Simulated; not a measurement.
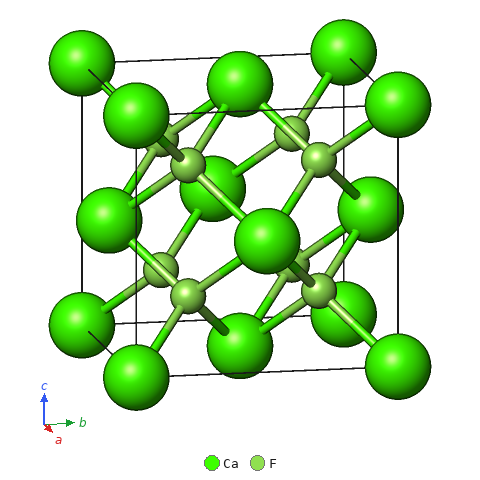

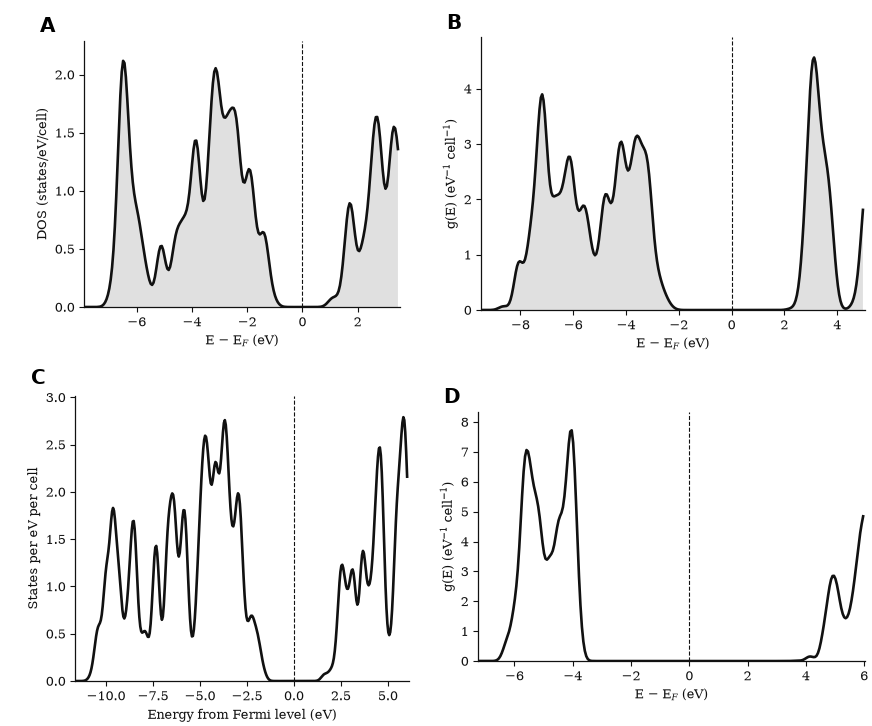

The first picture shows a structure, the second four computed total densities of states of different materials (energies from the Fermi level, put mid-gap where there is a gap; curves built from the levels of the k mesh are broadened by Gaussians of 0.3 to 0.4 eV). The structure was calculated with DFT, PBE, plane waves, PAW, no spin polarisation.

Which plot belongs to the structure shown?

Answer. D. The structure is CaF₂, space group Fm-3m, 3 atoms in the cell, fluorite type, and the calculation gives a gap of 7.4 eV. The others: A is AlAs, space group F-43m (No. 216), 2 atoms in the cell, zincblende type, hydrostatic strain +2.0% (HSE06, gap 2.2 eV); B is ZrO₂, space group I4/mmm, 3 atoms in the cell, fluorite type, epitaxial (xy) strain +2.0% (HSE06, gap 4.5 eV); C is SiC, space group P6_3mc (No. 186), 4 atoms in the cell, wurtzite type, hydrostatic strain +2.0% (HSE06, gap 3.3 eV).

Cost: 4 timed runs behind this (inputs of 2 to 4 atoms) took 0.65 to 87 s of wall time each, on 2 threads of AMD EPYC 7R13 (Zen 3), plus one NVIDIA H100 GPU for 3 of the runs. The hosts were shared with other jobs. The program was a development build.
